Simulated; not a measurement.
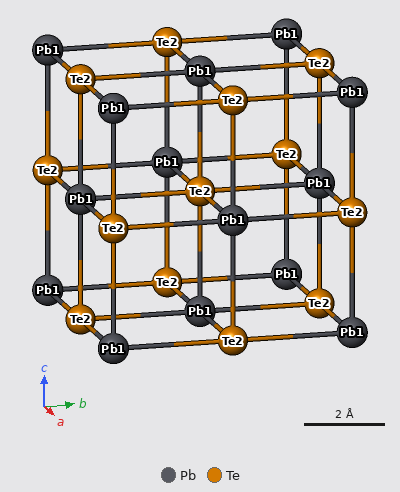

Figure 1. The structure as given in the input (ball-and-stick view of the cell 4 times as large as that of the calculation, set on its symmetry axes, seen slightly off an axis; atoms are numbered from 1 in the order of the input).

# Run report: PbTe, single-point calculation

- system: PbTe (Fm-3m, 2 atoms in the cell)
- method: DFT, PBE, PAW with the program's default frozen-core files, scalar-relativistic, no spin polarisation

Its volume is 0.86 times that of the source entry. It belongs to a series of runs on one base structure; here: volume scaled by 0.86, to set the pressure. Figures and captions count atoms from 1; the log counts them from 0 in places.

## The program's output
```
Engine: dft, x86_64-unknown-linux-gnu
Pseudopotentials: kind: paw
Pseudopotential: Pb, paw, valence charge 14, recommended cutoff 420 eV (normal), Pb.paw
Pseudopotential: Te, paw, valence charge 16, recommended cutoff 420 eV (normal), Te.paw
Functional definition: PBE
  parameter kappa = 0.804
  parameter beta = 0.06672455060314922
  exchange = pbe_x(kappa = kappa, mu = beta*pi^2/3)
  correlation = pbe_c(beta = beta)
Crystal: 2 atoms, lattice volume = 60.896 Å³
Basis set: ecut = 420 eV, 1243 PW (Γ), exchange–correlation on 60×60×60 points (8 copies of the dense FFT grid, shifted against one another)
Bands: 19, of which v1, the nominal top of the filled ones, is band 15 counted from 1 (14 counted from 0)
Symmetry: 48 space group operations
Space group: Fm-3m (ITA 225), of the structure as read, at distance tolerance 3.9e-5 Å
k-points: 56 of 1331
Non-local potential: Pb, projectors of the file, l = 0: 2, l = 1: 2, l = 2: 2, l = 3: 2
Non-local potential: Te, projectors of the file, l = 0: 2, l = 1: 2, l = 2: 2, l = 3: 2
PAW form: soft (Blöchl's): semilocal exchange-correlation on the pseudo side does not see the compensation charge
PAW one-centre angular grid: Pb, 590 points (default); XC on 64 Gauss nodes
PAW one-centre angular grid: Te, 590 points (default); XC on 64 Gauss nodes
Initial density: superposition of atomic densities (neutral atoms: chi_scale 0, normalization atom), corrected by the library's trained network
Initial wavefunctions: pseudopotential atomic-orbital guess
Functional: x = pbe(κ = 0.804, μ = 0.2195149727645171), c = pbe(β = 0.06672455060314922)
SCF iter   1: F=—  HF=-18886.964995 eV  |F-HF|=—  |Δ(HF+E_count)|=         —  Δρ=5.90e-4  dr2=1.02e-4  ethr=1.77e-3  ⟨swp⟩=6.1  Hψ=5412  notcnv=0
preconditioner: auto → none  [insulator: Δε(μ)=0.645 eV  Ē_g=15.063 eV  σ=0.100 eV  W_gap=0.92  n_scr=14 (ndim 8)  ℏωp=21.3 eV  f_vac=0.007  D(μ)=0.02/eV (n_scr^D=0)  ε∞_Penn≈3.0]
SCF iter   2: F=—  HF=-18886.963332 eV  |F-HF|=—  |Δ(HF+E_count)|=   1.66e-3  Δρ=4.61e-4  dr2=9.01e-5  ethr=3.38e-7  ⟨swp⟩=3.1  Hψ=2889  notcnv=0
SCF iter   3: F=—  HF=-18886.963313 eV  |F-HF|=—  |Δ(HF+E_count)|=   1.94e-5  Δρ=2.76e-4  dr2=2.55e-5  ethr=3.00e-7  ⟨swp⟩=2.5  Hψ=1944  notcnv=0
SCF iter   4: F=—  HF=-18886.963333 eV  |F-HF|=—  |Δ(HF+E_count)|=   2.05e-5  Δρ=8.72e-5  dr2=2.35e-6  ethr=8.50e-8  ⟨swp⟩=2.0  Hψ=1904  notcnv=0
SCF iter   5: F=—  HF=-18886.963342 eV  |F-HF|=—  |Δ(HF+E_count)|=   8.44e-6  Δρ=6.29e-5  dr2=2.06e-6  ethr=7.84e-9  ⟨swp⟩=2.0  Hψ=1918  notcnv=0
SCF iter   6: F=—  HF=-18886.963340 eV  |F-HF|=—  |Δ(HF+E_count)|=   1.30e-6  Δρ=3.32e-5  dr2=5.45e-7  ethr=6.86e-9  ⟨swp⟩=2.8  Hψ=1856  notcnv=0
SCF iter   7: F=-18886.963340 eV  HF=-18886.963340 eV  |F-HF|=4.05e-8  |Δ(HF+E_count)|=   4.67e-7  Δρ=7.19e-6  dr2=2.45e-8  ethr=3.33e-10  ⟨swp⟩=3.7  Hψ=5179  notcnv=0
SCF 1 converged in 7 iterations: F = -18886.963340 eV  dr2 = 2.45e-8
  greatest PAW one-centre occupation: 0.998 electrons in one spin orbital (limit 2), on the Te atom at site 1 (counted from 0), in its partial waves of l = 2
```

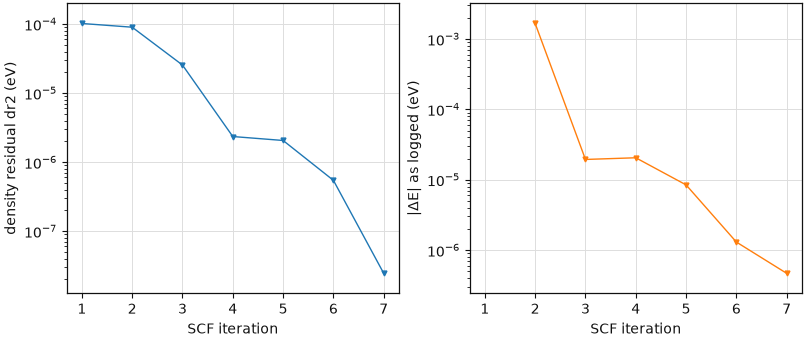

Figure 2. Convergence of the self-consistent field: density residual dr2 and size of the energy change against the SCF iteration. The residual falls at every step.

```
SCF converged after 7 iterations
Free energy (F): -18886.963340 eV
Harris-Foulkes:  -18886.963340 eV  (|F-HF|=4.05e-8)
Internal energy: -18886.962427 eV  (E = F + TS)
E sigma→0 (E₀):  -18886.962883 eV
Entropy (-TS):   -0.000913 eV (-0.457 meV/atom)
Fermi energy:    10.746472 eV
--- Per-component energies (eV) ---
  E_band       = -275.640292
  E_kinetic    = 471.611988
  E_local      = -2230.227086  (includes V_loc(G=0)·N_el)
  E_nonlocal   = 40.034591
  E_hartree    = 1197.392093
  E_xc         = -346.966230
  E_vxc        = -239.034895  (∫ρ·V_xc dr)
  E_paw        = -15066.864698  (= ΣΔE_a)
  E_vpaw       = -712.798485  (= ΣTr[D̂ρ^β])
  E_aug_tail   = -0.000152  (compensation charges beyond the density's cutoff)
  E_ewald      = -2951.942932
  E_smearing   = -0.000913  (= −TS)
  E_closure    = -0.000000  (closes the sum)
  Σ components = -18886.963340   (vs F -18886.963340, Δ=0.00e0)
--- Forces (eV/Å), atoms counted from 1 ---
  atom   1  Pb    -0.00000000     0.00000000     0.00000000
  atom   2  Te     0.00000000    -0.00000000     0.00000000
  max |Σ_I F_I| component: 2.58e-29 eV/Å
--- Stress (GPa, compression-positive) ---
        8.226044       0.000000       0.000000
       -0.000000       8.226044      -0.000000
        0.000000       0.000000       8.226044
  P = ⅓ Tr σ = 8.2260 GPa (82.260 kbar)
--- Band table (eV; the first three rows and the last of 56) ---
  k-point 0: bands = ["-26.1481", "-26.1481", "-26.1400", "-26.1400", "-26.1400", "-6.5074", "-6.5074", "-6.4908", "-6.4908", "-6.4908", "-2.5085", "5.1205", "8.6631", "8.6631", "8.6631", "14.6047", "14.6047", "14.6047", "15.9970"]
  k-point 1: bands = ["-26.1480", "-26.1480", "-26.1399", "-26.1399", "-26.1399", "-6.5091", "-6.5091", "-6.4906", "-6.4891", "-6.4891", "-2.4268", "4.7664", "8.6872", "8.6872", "8.8939", "14.0818", "14.1956", "14.1956", "15.8432"]
  k-point 2: bands = ["-26.1480", "-26.1480", "-26.1398", "-26.1397", "-26.1397", "-6.5145", "-6.5145", "-6.4901", "-6.4840", "-6.4840", "-2.1854", "3.9431", "8.7620", "8.7620", "9.3530", "13.1480", "13.3785", "13.3785", "15.8634"]
  k-point 55: bands = ["-26.1483", "-26.1475", "-26.1395", "-26.1393", "-26.1385", "-6.5839", "-6.5131", "-6.4837", "-6.4763", "-6.4525", "-0.2504", "2.0016", "5.7759", "6.1740", "9.7579", "12.1122", "15.2992", "15.8924", "17.0940"]
```

This output came from the following input.

## The input
```yaml
crystal:
  lattice:
    - [0.0, 3.1226151835, 3.1226151835]
    - [3.1226151835, 0.0, 3.1226151835]
    - [3.1226151835, 3.1226151835, 0.0]
  atoms:
    - { symbol: Pb, position: [0.0, 0.0, 0.0] }
    - { symbol: Te, position: [0.5, 0.5, 0.5] }
kpoints:
  mp_grid: { grid: [11, 11, 11] }
scf:
  occupations: { method: fermi_dirac, width: 0.1 }
hamiltonian:
  xc: pbe
  pseudopotentials: { kind: paw }
output:
  forces: true
  stress: true
  eigenvalues: true
```

Run as:
```bash
dft run input.yaml --threads 1 --pin off --max-ram 3584MiB --backend cpu --events-out ev --progress --plain --runs-dir out
```

## Summary

| quantity | value |
| --- | --- |
| outcome | converged |
| space group (tolerance 0.01 Å) | Fm-3m (225) |
| electrons treated | 30 |
| free energy | −18886.9633 eV |
| Fermi energy | 10.746 eV |
| pressure | 8.23 GPa |
| largest force (length of the vector) | under 0.001 eV/Å |
| hardware | 1 thread of Intel Xeon (Granite Rapids), 32 GiB of memory available, shared host |
| wall time | 1.9 s |
| peak memory | 0.41 GiB |

## Notes

Spin–orbit coupling is left out, which matters for Pb. The cell is under a pressure of 8.2 GPa at this level, so it is not at its volume of zero pressure.
